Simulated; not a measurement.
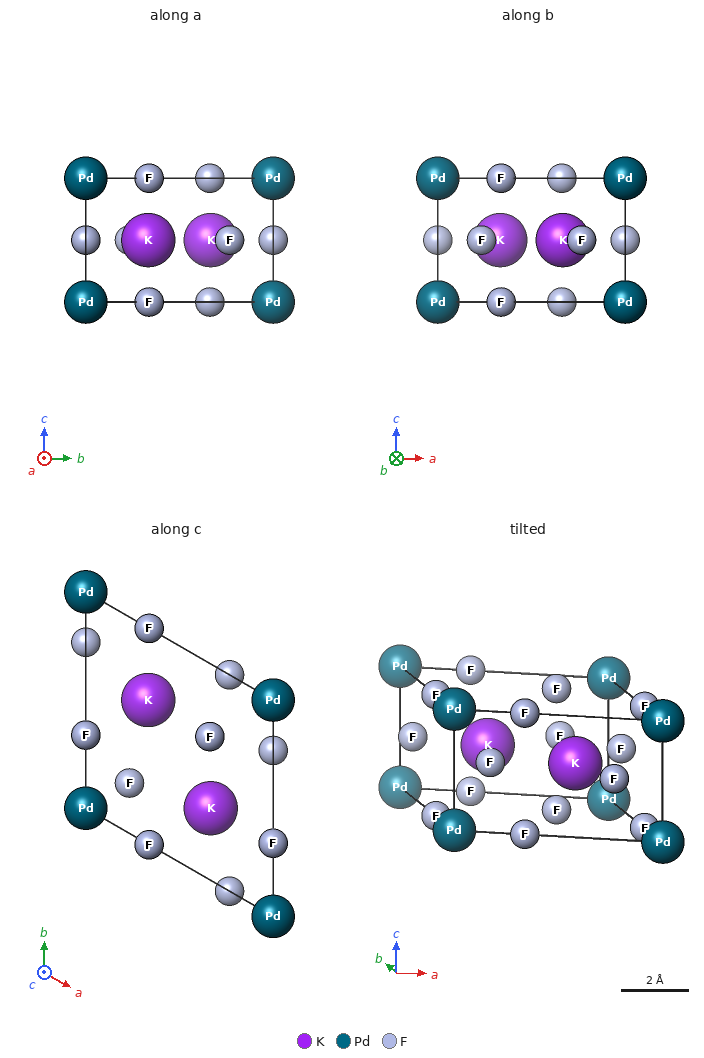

An orthographic spheres-only view of the structure, along the a axis, along the b axis, along the c axis and slightly off an axis. Thin lines show the conventional unit cell, with boundary atoms drawn in all their periodic places.

Lattice parameters: a = 6.486 Å, b = 6.486 Å, c = 3.711 Å, α = 90.00°, β = 90.00°, γ = 120.00°.

Q: Set out the cell and atoms as a table of Wyckoff sites, with free fractional coordinates to two decimals.

A: Space group P-62m (No. 189).
```tsv
atom	site	x	y	z
K	2d	0.6667	0.3333	0.50
Pd	1a	0.00	0.00	0.00
F	3g	0.00	0.77	0.50
F	3f	0.00	0.34	0.00
```

Where the cell comes from: a generated cell, made by putting these elements into a known structure type (the compound may or may not exist in this form). No relaxation was applied. It was the input of a calculation with the program.

At this level of theory the cell isn't at rest (stretched, at -5 GPa and force components up to 0.9 eV/Å), so its distances can differ from those at equilibrium, the more so the softer the solid.

Timing: the run behind this (9 atoms in its input) took 1.8 min (wall time) on one thread (processor not recorded). The program was a development build.
